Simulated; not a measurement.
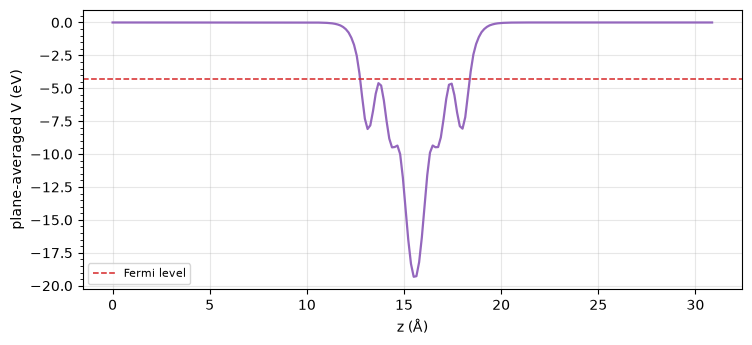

*Te2Mo (slab). Plane average of the electrostatic potential energy of an electron across the slab.*

Started from the 1T monolayer prototype, which need not be the ambient phase; computed without spin polarisation.

Theory: DFT, r2SCAN, plane waves, PAW.

In a PAW calculation such maps are meaningful between the atoms, not at the nuclei.

**How far above the Fermi level of the calculation is the vacuum level?**

4.3 eV.

**What are the slab's thickness and the vacuum gap?**

The outermost nuclei are 3.7 Å apart, in 3 atomic planes; the empty part of the cell is 27.3 Å wide.

Cost: the r2SCAN single point behind this (3 atoms in its input) took 12 s of wall time on 4 threads of Arm Neoverse V2, with a peak memory of 1.4 GiB. The host was shared with other jobs. The program was a development build.
